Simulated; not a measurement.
ThS

The calculation's input:

```
crystal:
  lattice:
    - [3.6293722153, 0.0, 0.0]
    - [-1.8146861077, 3.1431285382, 0.0]
    - [0.0, 0.0, 7.8918178179]
  atoms:
    - { symbol: Th, position: [0.0, 0.0, 0.0] }
    - { symbol: Th, position: [0.0, 0.0, 0.5] }
    - { symbol: S, position: [0.3333333333, 0.6666666667, 0.25] }
    - { symbol: S, position: [0.6721772616, 0.3333333333, 0.75] }
basis:
  ecutwfc: 420
  ecutrho_ratio: 4
kpoints:
  mp_grid: { grid: [10, 10, 4] }
hamiltonian:
  xc: lda
scf:
  occupations: { method: gaussian, width: 0.05 }
output:
  forces: true
  stress: true
  eigenvalues: true
  write_density: true
  write_potential: true
  elf: true
  volumetric_format: npy
```

Command:

```sh
dft run input.yaml --threads 4 --pin off --max-ram 4096MiB --backend cpu --events-out ev --progress --plain --runs-dir out
```

Below, planes, directions and counts refer to the conventional cell (a = 3.63 Å, b = 7.89 Å, c = 3.63 Å, α = 90.00°, β = 120.00°, γ = 90.00°).

Space group Pm; started from the NiAs prototype, which need not be the ambient phase; changed on purpose from its base cell (atom 4 (S) moved 0.02 A along x).

All numbers below come from DFT LDA, scalar-relativistic, plane waves, PAW.

Core electrons are frozen (PAW), and the valence fields are smoothed inside the atomic spheres.

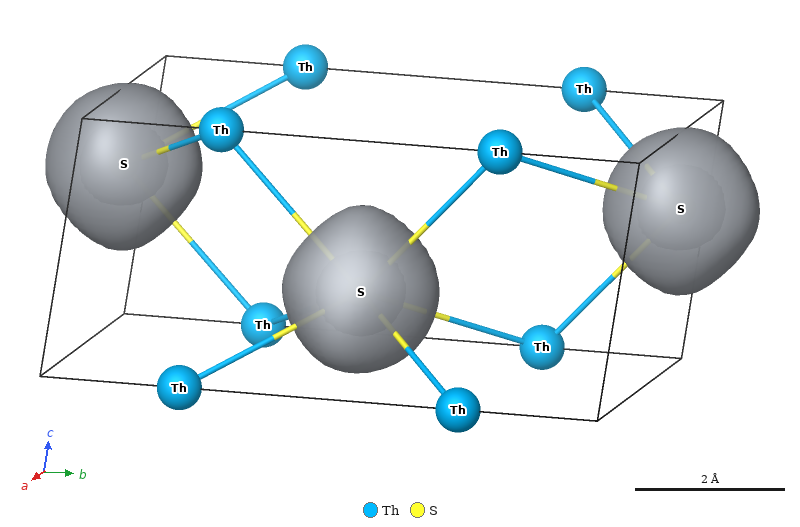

Figure 1. Isosurface of the electron localisation function at 0.75 (grey), seen slightly off an axis. Only the valence region is drawn (cores and ρ < 0.01 e/Å³ removed). Sticks mark near contacts.

Identify the bonds, lone pairs and shells in this picture.

Answer. The ELF exceeds this value in two regions wrapped around S (the valence shell of each), counted in one cell of 4 atoms. Regions shared between cells count once. Profiles from the grid: Th–S (2.87 Å): the ELF peaks at about 0.85 in the valence shell of S, 0.8 Å from its nucleus, and drops to about 0.20 between the two atoms: no shared electron pair shows on this line.

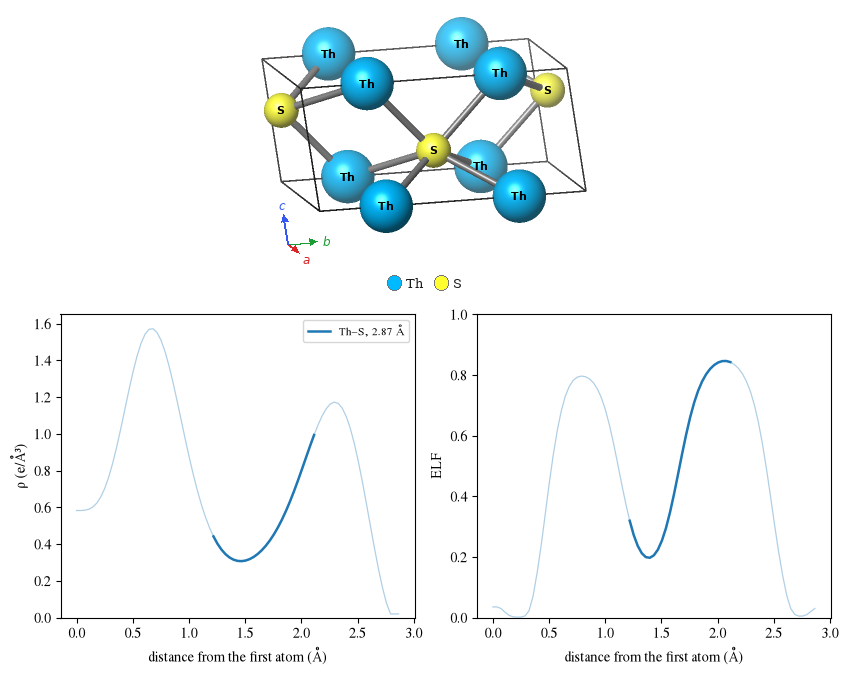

Figure 2. Valence charge density (pseudo) and electron localisation function along straight lines between neighbouring atoms. Thin, pale parts lie inside the atomic spheres. The structure is drawn too.

What can be read from the curves?

Answer. Th–S (2.87 Å): the density is about 0.31 e/Å³ at the midpoint; the ELF peaks at about 0.85 in the valence shell of S, 0.8 Å from its nucleus, and drops to about 0.20 between the two atoms (no shared electron pair shows on this line).

Metal or insulator at this level of theory?

Answer. It has no gap at the Fermi level in this calculation.

Time and hardware: a run of the LDA single point behind this (4 atoms in its input) took 18 s of wall time on 4 threads of Arm Neoverse N1, with a peak memory of 0.54 GiB. The host was shared with other jobs. The program was a development build.
